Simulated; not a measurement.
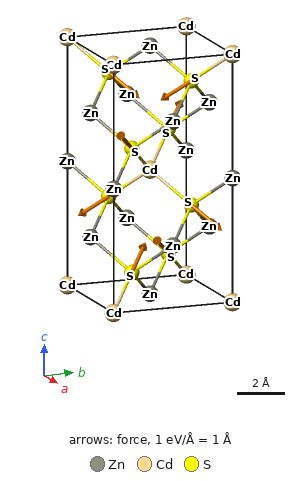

Starting geometry of crystalline Zn₃CdS₄ (a generated structure, set up in I-42m) (coarse preliminary run) with the computed forces as orange arrows. Style: ball-and-stick. Shown: the conventional cell (2 times the calculation's cell), slightly off an axis. Lengths and directions refer to the drawn axes.

The calculation used DFT PBE, scalar-relativistic, plane waves, PAW. Settings: plane-wave cutoff 420 eV; k-point mesh 4 × 4 × 4; occupations gaussian; smearing width 0.1 eV; no spin polarisation; cell and atoms relaxed; force threshold 0.04 eV/Å; at most 70 steps.

Q: What follows when this structure is relaxed?

A: It isn't relaxed: the largest force vector, on S atoms, is 1.76 eV/Å. The atoms end up moving mostly along the starting forces (cosine between the two patterns 1.00). The largest moves relative to the cell, 0.13 Å, are those of S atoms. Zn and Cd stay in place. The drawn cell changes as follows: a = b 5.456 → 5.568 Å (+2.1 %), c 10.912 → 11.088 Å (+1.6 %); the volume changes by +5.8 %. Among the contacts that change: Cd–S 2.362 → 2.542 Å, S–Zn 2.362 → 2.371 Å. Bond angles that change, for instance: S–Zn–S 109.5° → 103.7°, Zn–S–Cd 109.5° → 106.2°, S–Zn–S 109.5° → 112.6°. The space group stays I-42m (No. 121). After 3 accepted moves (4 points after the start) the energy has fallen by 0.563 eV per cell of the calculation. Largest force component: 1 eV/Å at the start, 0.004 eV/Å at the end. Pressure: 5.40 GPa at the start and 0.02 GPa at the end. The SCF was repeated once at an unchanged geometry on a basis and grid sized afresh for the cell, which shifted the energy by 3.4 meV per cell of the calculation at most.

Timing: the PBE cell relaxation behind this (8 atoms in its input) took 70 s of wall time on one thread of Intel Xeon at 2.7 GHz, with a peak memory of 0.49 GiB. Launch command: `dft run input.yaml --threads 1 --pin off --max-ram 2560MiB --backend cpu --events-out ev --progress --plain --runs-dir out`. The host was shared with other jobs. The program was a development build.
